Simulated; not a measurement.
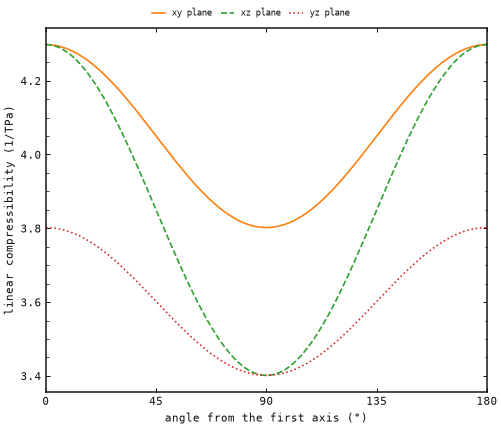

The picture above shows the linear compressibility under hydrostatic pressure as a function of direction in the xy, xz and yz planes for BeS, space group Pbam (No. 55) (cell built by us, not taken from a database).

Starting cell:
```yaml
crystal:
  lattice:
    - [5.73182, 0.00000, 0.00000]
    - [0.00000, 11.95847, 0.00000]
    - [0.00000, 0.00000, 3.45422]
  atoms:
    - { symbol: Be, position: [0.83686, 0.66688, 0.00000] }
    - { symbol: Be, position: [0.33686, 0.83312, 0.00000] }
    - { symbol: Be, position: [0.83893, 0.91153, 0.50000] }
    - { symbol: Be, position: [0.33893, 0.58847, 0.50000] }
    - { symbol: Be, position: [0.16314, 0.33312, 0.00000] }
    - { symbol: Be, position: [0.66314, 0.16688, 0.00000] }
    - { symbol: Be, position: [0.16107, 0.08847, 0.50000] }
    - { symbol: Be, position: [0.66107, 0.41153, 0.50000] }
    - { symbol: S, position: [0.70826, 0.83337, 0.00000] }
    - { symbol: S, position: [0.20826, 0.66663, 0.00000] }
    - { symbol: S, position: [0.71012, 0.58776, 0.50000] }
    - { symbol: S, position: [0.21012, 0.91224, 0.50000] }
    - { symbol: S, position: [0.29174, 0.16663, 0.00000] }
    - { symbol: S, position: [0.79174, 0.33337, 0.00000] }
    - { symbol: S, position: [0.28988, 0.41224, 0.50000] }
    - { symbol: S, position: [0.78988, 0.08776, 0.50000] }
```

Calculation: elastic stress-strain coefficients at zero temperature from small strains of the given cell, Voigt order xx yy zz yz xz xy, Cartesian axes of the cell vectors; plane waves with PAW datasets, Γ-centred k mesh. Level: PBE, no spin polarisation.

wave cutoff 420 eV; k mesh 4×2×8; occupations fixed; ions relaxed; strain amplitude 0.002.

> How much does each axis shrink under pressure?

The linear compressibility is 4.3, 3.8 and 3.4 1/TPa along x, y and z.

The computed values:

Stiffness matrix C (GPa), Voigt order:
|  | xx | yy | zz | yz | xz | xy |
| --- | --- | --- | --- | --- | --- | --- |
| xx | 171.8 | 36.7 | 35.9 | 0.0 | 0.0 | 0.0 |
| yy | 36.7 | 172.6 | 54.7 | 0.0 | 0.0 | 0.0 |
| zz | 35.9 | 54.7 | 187.5 | 0.0 | 0.0 | 0.0 |
| yz | 0.0 | 0.0 | 0.0 | 61.6 | 0.0 | 0.0 |
| xz | 0.0 | 0.0 | 0.0 | 0.0 | 54.8 | 0.0 |
| xy | 0.0 | 0.0 | 0.0 | 0.0 | 0.0 | 44.1 |

Run time: the PBE elastic-constant run behind this (16 atoms in its input) took 11 min of wall time on one thread of Intel Xeon 6975P-C (Granite Rapids), with a peak memory of 0.76 GiB. The command was `dft run input.yaml --threads 1 --pin off --max-ram 2560MiB --backend cpu --events-out ev --progress --plain --runs-dir out`. The host was shared, and the program was a development build.
